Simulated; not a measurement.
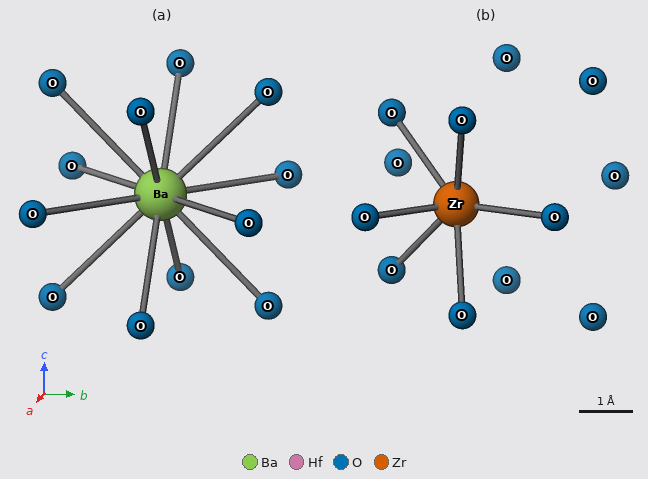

Left: perfect BaHfO3. Right: the same region with one point defect, after relaxing the atoms in a supercell of 40 sites. Style: ball-and-stick. Shown: the atoms within 3.3 Å of one point, slightly off an axis.

Computed with DFT, PBEsol, PAW, plane waves. Settings: plane-wave cutoff 420 eV; k-point mesh 1 × 1 × 1; mesh shifted by (0.25, 0.25, 0.25); no spin polarisation. Fermi-Dirac smearing of 0.01 eV. A uniform background neutralises the charged cell. The axes drawn are those of the host's conventional cell.

What kind of defect was made?

A barium atom is replaced by zirconium.

The charge state of the cell is +2.

How does the lattice respond?

In the host the Ba atom has 12 O at 2.94 Å; the Zr atom ends with 6 O at 2.05 to 2.23 Å. Of the host's atoms, an oxygen atom moves furthest from its site, by 0.63 Å. The Zr atom itself moves about 0.96 Å from where it was put, the exact value depending on how a shift of the host is counted.

Limits of the set-up: the periodic images lie only 8.3 Å apart, so the values are limited by the cell's size; the cell is charged, on a uniform background, and energies carry no finite-size correction.

Time and hardware: the PBEsol relaxation behind this (40 atoms in its input) took 82 s of wall time on 7 threads of Arm Neoverse V2. Launch command: `dft run in.yaml --threads 7 --pin off --max-ram 13300MiB --runs-dir r --events-out ev --progress --plain`. The machine was shared with other jobs. The program was a development build.
